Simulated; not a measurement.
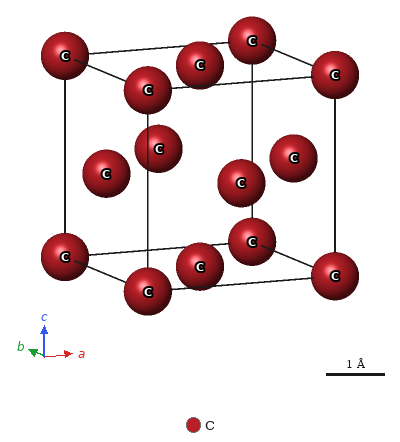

The structure as given in the input (ball-and-stick view of the cell 4 times as large as that of the calculation, set on its symmetry axes, seen slightly off an axis).

C: geometry relaxation (part 1 of 2)

System: C (Fm-3m, 1 atom in the cell).
Method: DFT, PBE, PAW with the program's earlier generated frozen-core files (soft_1), scalar-relativistic, PAW set soft_1, no spin polarisation.

The structure was built on a prototype by a generator; it need not be a known phase. It belongs to a series of runs on one base structure; here: cell and atoms relaxed from a first guess.

What the program printed:
```
Engine: dft, aarch64-unknown-linux-gnu
Pseudopotentials: kind: paw
Pseudopotential: C, paw, valence charge 4, recommended cutoff 420 eV (normal), [file]
Functional definition: PBE
  parameter kappa = 0.804
  parameter beta = 0.06672455060314922
  exchange = pbe_x(kappa = kappa, mu = beta*pi^2/3)
  correlation = pbe_c(beta = beta)
Crystal: 1 atoms, lattice volume = 11.124 Å³
Basis set: ecut = 420 eV, 229 PW (Γ), exchange–correlation on 36×36×36 points (8 copies of the dense FFT grid, shifted against one another)
Bands: 6, of which v1, the nominal top of the filled ones, is band 2 counted from 1 (1 counted from 0)
Symmetry: 48 space group operations
Space group: Fm-3m (ITA 225), of the structure as read, at distance tolerance 2.2e-5 Å
k-points: 145 of 4096
Non-local potential: C, projectors of the file, l = 0: 2, l = 1: 2, l = 2: 1
PAW form: soft (Blöchl's): semilocal exchange-correlation on the pseudo side does not see the compensation charge
PAW one-centre angular grid: C, 110 points (default); XC on 64 Gauss nodes
Initial density: superposition of atomic densities (chi_scale 0.1, normalization cell)
Initial wavefunctions: pseudopotential atomic-orbital guess
Functional: x = pbe(κ = 0.804, μ = 0.2195149727645171), c = pbe(β = 0.06672455060314922)
SCF iter   1: F=—  HF=-245.913608 eV  |F-HF|=—  |Δ(HF+E_count)|=         —  Δρ=2.14e-2  dr2=3.93e-2  ethr=3.10e-3  ⟨swp⟩=5.7  Hψ=6669  notcnv=0
preconditioner: auto → none  [metal: Δε(μ)=0.027 eV  Ē_g=16.138 eV  σ=0.030 eV  W_gap=0.21  n_scr=0 (ndim 8)  ℏωp=22.3 eV  f_vac=0.000  D(μ)=0.72/eV (n_scr^D=8)]
SCF iter   2: F=—  HF=-245.897820 eV  |F-HF|=—  |Δ(HF+E_count)|=   1.58e-2  Δρ=7.29e-3  dr2=4.57e-3  ethr=9.84e-4  ⟨swp⟩=2.0  Hψ=2546  notcnv=0  defer=19
SCF iter   3: F=—  HF=-245.896178 eV  |F-HF|=—  |Δ(HF+E_count)|=   1.64e-3  Δρ=7.17e-4  dr2=3.11e-5  ethr=1.14e-4  ⟨swp⟩=2.7  Hψ=1649  notcnv=0  defer=29
SCF iter   4: F=—  HF=-245.896197 eV  |F-HF|=—  |Δ(HF+E_count)|=   1.88e-5  Δρ=2.38e-4  dr2=5.07e-6  ethr=7.76e-7  ⟨swp⟩=2.3  Hψ=1102  notcnv=0  defer=29
SCF iter   5: F=-245.896195 eV  HF=-245.896195 eV  |F-HF|=3.14e-8  |Δ(HF+E_count)|=   1.93e-6  Δρ=2.84e-5  dr2=7.40e-8  ethr=2.50e-9  ⟨swp⟩=4.4  Hψ=3291  notcnv=0
SCF 1 converged in 5 iterations: F = -245.896195 eV  dr2 = 7.40e-8
  greatest PAW one-centre occupation: 0.776 electrons in one spin orbital (limit 2), on the C atom at site 0 (counted from 0), in its partial waves of l = 0
relax step   1: F+E_penalty+E_count = -245.89619514 eV  Δ(F+E_penalty+E_count) = +0.000e0 eV  max|allowed force component| = 0.000e0 eV/Å  Δτ_max = 0.0000 Å  P = -28.502 GPa  Ω = 11.124 Å³  (5 SCF iters, dr2 threshold 1.00e-7 eV, accepted)
Crystal: 1 atoms, lattice volume = 9.575 Å³
Basis set: ecut = 420 eV, 169 PW (Γ), exchange–correlation on 36×36×36 points (8 copies of the dense FFT grid, shifted against one another)
Initial density: handed on by an earlier stage of this run
Initial wavefunctions: those handed on with the density
iter 1 solved again at ethr=1.07e-5 eV; its pass at ethr=3.10e-3 eV (dr2=4.28e-4 eV) is discarded
SCF iter   1: F=—  HF=-246.157488 eV  |F-HF|=—  |Δ(HF+E_count)|=         —  Δρ=2.48e-3  dr2=4.69e-4  ethr=1.07e-5  ⟨swp⟩=1.0  Hψ=8788  notcnv=0
preconditioner: auto → none  [metal: Δε(μ)=0.050 eV  Ē_g=17.493 eV  σ=0.030 eV  W_gap=0.39  n_scr=0 (ndim 8)  ℏωp=24.0 eV  f_vac=0.000  D(μ)=0.72/eV (n_scr^D=8)]
SCF iter   2: F=—  HF=-246.157549 eV  |F-HF|=—  |Δ(HF+E_count)|=   6.06e-5  Δρ=1.07e-3  dr2=8.42e-5  ethr=1.07e-5  ⟨swp⟩=1.4  Hψ=959  notcnv=0
SCF iter   3: F=—  HF=-246.157603 eV  |F-HF|=—  |Δ(HF+E_count)|=   5.42e-5  Δρ=1.39e-4  dr2=1.07e-6  ethr=2.10e-6  ⟨swp⟩=2.0  Hψ=1146  notcnv=0
SCF iter   4: F=-246.157604 eV  HF=-246.157604 eV  |F-HF|=1.61e-9  |Δ(HF+E_count)|=   1.25e-6  Δρ=3.81e-6  dr2=5.25e-10  ethr=2.50e-9  ⟨swp⟩=6.9  Hψ=2991  notcnv=0
SCF 2 converged in 4 iterations: F = -246.157604 eV  dr2 = 5.25e-10
  greatest PAW one-centre occupation: 0.770 electrons in one spin orbital (limit 2), on the C atom at site 0 (counted from 0), in its partial waves of l = 0
relax step   2: F+E_penalty+E_count = -246.15760411 eV  Δ(F+E_penalty+E_count) = -2.614e-1 eV  max|allowed force component| = 0.000e0 eV/Å  Δτ_max = 0.0000 Å  P = -24.713 GPa  Ω = 9.575 Å³  energy of the carried Pulay correction = +1.680e-3 eV  (4 SCF iters, dr2 threshold 1.00e-7 eV, accepted)
Crystal: 1 atoms, lattice volume = 8.177 Å³
iter 1 solved again at ethr=2.61e-5 eV; its pass at ethr=3.10e-3 eV (dr2=1.04e-3 eV) is discarded
SCF iter   1: F=—  HF=-246.331144 eV  |F-HF|=—  |Δ(HF+E_count)|=         —  Δρ=4.24e-3  dr2=1.11e-3  ethr=2.61e-5  ⟨swp⟩=1.0  Hψ=8834  notcnv=0
preconditioner: auto → none  [metal: Δε(μ)=0.014 eV  Ē_g=19.114 eV  σ=0.030 eV  W_gap=0.11  n_scr=0 (ndim 8)  ℏωp=26.0 eV  f_vac=0.000  D(μ)=0.69/eV (n_scr^D=8)]
SCF iter   2: F=—  HF=-246.331031 eV  |F-HF|=—  |Δ(HF+E_count)|=   1.13e-4  Δρ=1.68e-3  dr2=1.75e-4  ethr=2.61e-5  ⟨swp⟩=2.1  Hψ=1179  notcnv=0
SCF iter   3: F=—  HF=-246.331066 eV  |F-HF|=—  |Δ(HF+E_count)|=   3.49e-5  Δρ=1.93e-4  dr2=1.56e-6  ethr=4.37e-6  ⟨swp⟩=2.0  Hψ=1149  notcnv=0
SCF iter   4: F=—  HF=-246.331067 eV  |F-HF|=—  |Δ(HF+E_count)|=   1.40e-6  Δρ=4.45e-6  dr2=7.05e-10  ethr=2.50e-9  ⟨swp⟩=7.0  Hψ=3007  notcnv=0
SCF iter   5: F=-246.331067 eV  HF=-246.331067 eV  |F-HF|=3.38e-11  |Δ(HF+E_count)|=  9.84e-10  Δρ=6.91e-7  dr2=1.16e-11  ethr=1.76e-11  ⟨swp⟩=3.0  Hψ=3025  notcnv=0
SCF 3 converged in 5 iterations: F = -246.331067 eV  dr2 = 1.16e-11
  greatest PAW one-centre occupation: 0.766 electrons in one spin orbital (limit 2), on the C atom at site 0 (counted from 0), in its partial waves of l = 0
relax step   3: F+E_penalty+E_count = -246.33106718 eV  Δ(F+E_penalty+E_count) = -1.735e-1 eV  max|allowed force component| = 0.000e0 eV/Å  Δτ_max = 0.0000 Å  P = -12.627 GPa  Ω = 8.177 Å³  energy of the carried Pulay correction = +3.429e-3 eV  (5 SCF iters, dr2 threshold 1.00e-7 eV, accepted)
Crystal: 1 atoms, lattice volume = 7.100 Å³
Basis set: ecut = 420 eV, 137 PW (Γ), exchange–correlation on 36×36×36 points (8 copies of the dense FFT grid, shifted against one another)
iter 1 solved again at ethr=2.49e-5 eV; its pass at ethr=3.10e-3 eV (dr2=9.94e-4 eV) is discarded
SCF iter   1: F=—  HF=-246.363667 eV  |F-HF|=—  |Δ(HF+E_count)|=         —  Δρ=4.64e-3  dr2=1.06e-3  ethr=2.49e-5  ⟨swp⟩=1.0  Hψ=8848  notcnv=0
preconditioner: auto → none  [metal: Δε(μ)=0.009 eV  Ē_g=20.753 eV  σ=0.030 eV  W_gap=0.07  n_scr=0 (ndim 8)  ℏωp=27.9 eV  f_vac=0.000  D(μ)=0.50/eV (n_scr^D=8)]
SCF iter   2: F=—  HF=-246.363595 eV  |F-HF|=—  |Δ(HF+E_count)|=   7.20e-5  Δρ=1.89e-3  dr2=1.75e-4  ethr=2.49e-5  ⟨swp⟩=2.0  Hψ=1136  notcnv=0
SCF iter   3: F=—  HF=-246.363635 eV  |F-HF|=—  |Δ(HF+E_count)|=   4.00e-5  Δρ=1.88e-4  dr2=1.15e-6  ethr=4.38e-6  ⟨swp⟩=2.0  Hψ=1148  notcnv=0
SCF iter   4: F=—  HF=-246.363637 eV  |F-HF|=—  |Δ(HF+E_count)|=   1.74e-6  Δρ=5.36e-6  dr2=9.30e-10  ethr=2.50e-9  ⟨swp⟩=7.0  Hψ=3025  notcnv=0
SCF iter   5: F=-246.363637 eV  HF=-246.363637 eV  |F-HF|=3.00e-11  |Δ(HF+E_count)|=  5.12e-10  Δρ=7.55e-7  dr2=1.05e-11  ethr=2.33e-11  ⟨swp⟩=3.0  Hψ=3033  notcnv=0
SCF 4 converged in 5 iterations: F = -246.363637 eV  dr2 = 1.05e-11
  greatest PAW one-centre occupation: 0.759 electrons in one spin orbital (limit 2), on the C atom at site 0 (counted from 0), in its partial waves of l = 0
relax step   4: F+E_penalty+E_count = -246.36363684 eV  Δ(F+E_penalty+E_count) = -3.257e-2 eV  max|allowed force component| = 0.000e0 eV/Å  Δτ_max = 0.0000 Å  P = +6.187 GPa  Ω = 7.100 Å³  energy of the carried Pulay correction = +4.960e-3 eV  (5 SCF iters, dr2 threshold 1.00e-7 eV, accepted)
Crystal: 1 atoms, lattice volume = 7.391 Å³
iter 1 solved again at ethr=3.57e-6 eV; its pass at ethr=3.10e-3 eV (dr2=1.43e-4 eV) is discarded
SCF iter   1: F=—  HF=-246.368003 eV  |F-HF|=—  |Δ(HF+E_count)|=         —  Δρ=1.62e-3  dr2=1.39e-4  ethr=3.57e-6  ⟨swp⟩=1.0  Hψ=8397  notcnv=0
preconditioner: auto → none  [metal: Δε(μ)=0.018 eV  Ē_g=20.271 eV  σ=0.030 eV  W_gap=0.15  n_scr=0 (ndim 8)  ℏωp=27.3 eV  f_vac=0.000  D(μ)=0.56/eV (n_scr^D=8)]
SCF iter   2: F=—  HF=-246.367990 eV  |F-HF|=—  |Δ(HF+E_count)|=   1.29e-5  Δρ=6.56e-4  dr2=2.27e-5  ethr=3.49e-6  ⟨swp⟩=1.0  Hψ=870  notcnv=0
SCF iter   3: F=—  HF=-246.367994 eV  |F-HF|=—  |Δ(HF+E_count)|=   3.99e-6  Δρ=6.59e-5  dr2=1.49e-7  ethr=5.68e-7  ⟨swp⟩=2.0  Hψ=1150  notcnv=0
SCF iter   4: F=-246.367994 eV  HF=-246.367994 eV  |F-HF|=7.13e-11  |Δ(HF+E_count)|=   1.52e-7  Δρ=2.10e-6  dr2=1.70e-10  ethr=2.50e-9  ⟨swp⟩=6.0  Hψ=2718  notcnv=0
SCF 5 converged in 4 iterations: F = -246.367994 eV  dr2 = 1.70e-10
  greatest PAW one-centre occupation: 0.760 electrons in one spin orbital (limit 2), on the C atom at site 0 (counted from 0), in its partial waves of l = 0
relax step   5: F+E_penalty+E_count = -246.36799439 eV  Δ(F+E_penalty+E_count) = -4.358e-3 eV  max|allowed force component| = 0.000e0 eV/Å  Δτ_max = 0.0000 Å  P = -0.705 GPa  Ω = 7.391 Å³  energy of the carried Pulay correction = +4.529e-3 eV  (4 SCF iters, dr2 threshold 1.00e-7 eV, accepted)
Crystal: 1 atoms, lattice volume = 7.357 Å³
iter 1 solved again at ethr=4.10e-8 eV; its pass at ethr=3.10e-3 eV (dr2=1.64e-6 eV) is discarded
SCF iter   1: F=—  HF=-246.368116 eV  |F-HF|=—  |Δ(HF+E_count)|=         —  Δρ=1.77e-4  dr2=1.64e-6  ethr=4.10e-8  ⟨swp⟩=1.8  Hψ=7978  notcnv=0
preconditioner: auto → none  [metal: Δε(μ)=0.017 eV  Ē_g=20.324 eV  σ=0.030 eV  W_gap=0.14  n_scr=0 (ndim 8)  ℏωp=27.4 eV  f_vac=0.000  D(μ)=0.55/eV (n_scr^D=8)]
SCF iter   2: F=—  HF=-246.368116 eV  |F-HF|=—  |Δ(HF+E_count)|=   1.87e-7  Δρ=7.11e-5  dr2=2.64e-7  ethr=4.10e-8  ⟨swp⟩=1.0  Hψ=870  notcnv=0
SCF iter   3: F=-246.368116 eV  HF=-246.368116 eV  |F-HF|=1.73e-9  |Δ(HF+E_count)|=   4.05e-8  Δρ=6.87e-6  dr2=1.67e-9  ethr=2.50e-9  ⟨swp⟩=6.3  Hψ=2803  notcnv=0
SCF 6 converged in 3 iterations: F = -246.368116 eV  dr2 = 1.67e-9
relax step   6: F+E_penalty+E_count = -246.36811566 eV  Δ(F+E_penalty+E_count) = -1.213e-4 eV  max|allowed force component| = 0.000e0 eV/Å  Δτ_max = 0.0000 Å  P = +0.026 GPa  Ω = 7.357 Å³  energy of the carried Pulay correction = +4.578e-3 eV  (3 SCF iters, dr2 threshold 1.00e-7 eV, accepted)
Basis set: ecut = 420 eV, 137 PW (Γ), exchange–correlation on 30×30×30 points (8 copies of the dense FFT grid, shifted against one another)
Initial wavefunctions: pseudopotential atomic-orbital guess (no wavefunctions were taken with the density)
iter 1 solved again at ethr=9.02e-7 eV; its pass at ethr=3.10e-3 eV (dr2=3.61e-5 eV) is discarded
SCF iter   1: F=—  HF=-246.367034 eV  |F-HF|=—  |Δ(HF+E_count)|=         —  Δρ=2.87e-4  dr2=7.51e-7  ethr=9.02e-7  ⟨swp⟩=2.3  Hψ=8884  notcnv=0
preconditioner: auto → none  [metal: Δε(μ)=0.017 eV  Ē_g=20.325 eV  σ=0.030 eV  W_gap=0.14  n_scr=0 (ndim 8)  ℏωp=27.4 eV  f_vac=0.000  D(μ)=0.55/eV (n_scr^D=8)]
SCF iter   2: F=—  HF=-246.367036 eV  |F-HF|=—  |Δ(HF+E_count)|=   1.72e-6  Δρ=1.45e-4  dr2=1.75e-7  ethr=1.88e-8  ⟨swp⟩=2.0  Hψ=1149  notcnv=0
SCF iter   3: F=—  HF=-246.367037 eV  |F-HF|=—  |Δ(HF+E_count)|=   8.40e-7  Δρ=8.99e-6  dr2=1.05e-9  ethr=4.38e-9  ⟨swp⟩=2.0  Hψ=1152  notcnv=0
SCF iter   4: F=-246.367037 eV  HF=-246.367037 eV  |F-HF|=4.18e-12  |Δ(HF+E_count)|=   3.04e-9  Δρ=3.41e-7  dr2=1.93e-12  ethr=1.00e-12  ⟨swp⟩=3.0  Hψ=3031  notcnv=0
SCF 7 converged in 4 iterations: F = -246.367037 eV  dr2 = 1.93e-12
relax step   7: F+E_penalty+E_count = -246.36703662 eV  Δ(F+E_penalty+E_count) = +1.079e-3 eV  max|allowed force component| = 0.000e0 eV/Å  Δτ_max = 0.0000 Å  P = -0.200 GPa  Ω = 7.357 Å³  stress off target by 2.00e-1 GPa  SCF on the basis re-selected at this cell (its energy is not comparable with the rows above)  (4 SCF iters)
basis re-selected at this cell: Δ(F+E_penalty+E_count) = +1.079e-3 eV, ΔP = -0.227 GPa vs the last step (what re-selecting the basis moved, of the pressure what is left beyond the Pulay correction that the steps carried, after the strain that the cell walked since its last selection, with what the two solves' SCF thresholds leave and, on support functions, any second-order correction that the steps lacked; it is no measure of the basis error at this ecutwfc). The dense FFT grid was sized anew with the basis: this SCF ran on 15×15×15 points, the steps before it on 18×18×18, so part of this shift can come from that change (see relax.cell in the input reference). This SCF's stress stands 2.00e-1 GPa from its target on what of the cell is left free (relax.cell.stress_tol is 5.00e-2 GPa) and its largest allowed force component is 0.00e0 eV/Å (relax.f_tol is 5.00e-3 eV/Å): not within both, so this SCF does not close the relaxation
Crystal: 1 atoms, lattice volume = 7.348 Å³
iter 1 solved again at ethr=3.25e-9 eV; its pass at ethr=3.10e-3 eV (dr2=1.30e-7 eV) is discarded
```

Time and hardware: the run behind this took 7.6 s of wall time on one thread of Arm Neoverse V1, with a peak memory of 0.26 GiB. Launch command: `dft run input.yaml --threads 1 --pin off --max-ram 2048MiB --backend cpu --events-out ev --progress --plain --runs-dir out`. The host was shared, and the program was a development build.
